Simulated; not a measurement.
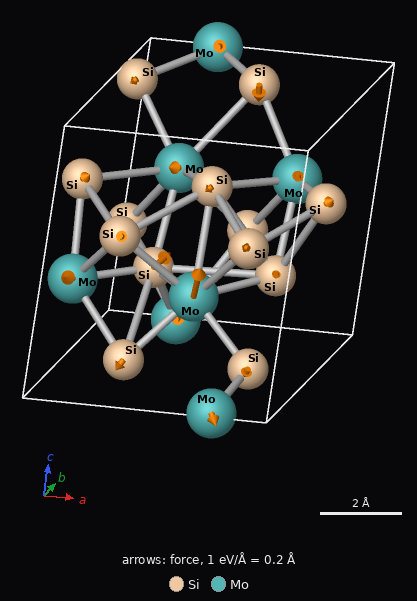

Starting geometry of solid Si₂Mo (built on the K2O-143 type type) with the computed forces as orange arrows. Style: ball-and-stick. Shown: the cell of the calculation, reduced to other axes, slightly off an axis. Lengths and directions refer to the drawn axes.

Case: shaken.

Method: DFT, PBEsol, plane waves, PAW. Settings: plane-wave cutoff 420 eV; k-point mesh 4 × 4 × 4; occupations fermi dirac; smearing width 0.05 eV; no spin polarisation; cell and atoms relaxed; force threshold 0.01 eV/Å; at most 120 steps.

**Is this structure relaxed? If not, where do the atoms go?**

It isn't relaxed: the largest force vector, on a Mo atom, is 6.50 eV/Å. The final displacements follow the starting forces only in part (cosine between the two patterns 0.38). The atom that moves furthest relative to the cell is a Si atom (0.63 Å along [1 −3 3]). Largest moves by element: Si 0.63 Å, Mo 0.43 Å. Cell: a 6.344 → 6.585 Å (+3.8 %), b 6.795 → 6.382 Å (−6.1 %), c 6.874 → 6.382 Å (−7.2 %), α 61.2° → 72.6°, β 89.5° → 90.0°, γ 89.8° → 90.0°. Volume −1.5 %. Near-neighbour distances that change, for instance: Si–Si 2.786 → 3.759 Å, Si–Si 2.839 → 3.759 Å, Si–Si 3.888 → 2.972 Å, Si–Si 2.860 → 3.759 Å. Bond angles that change, for instance: Mo–Si–Mo 122.3° → 85.9°, Mo–Si–Mo 116.7° → 85.9°, Mo–Si–Mo 108.0° → 78.6°. The space group (tolerance 0.01 Å) goes from P1 (No. 1) to Ama2 (No. 40). After 12 accepted moves (14 points after the start) the energy has fallen by 4.469 eV per cell of the calculation. Largest force component: 5.5 eV/Å at the start, 0.002 eV/Å at the end. The pressure goes from 4.59 to 0.01 GPa. At 2 points the geometry stayed and the basis and grid were re-selected for the new cell (energy shift of 8.0 meV per cell of the calculation at most each time). The run took 53 s on 1 × NVIDIA H100 80GB HBM3 with 2 threads of AMD EPYC 7R13 Processor (Zen 3), on a shared host, peak memory 1.2 GiB.
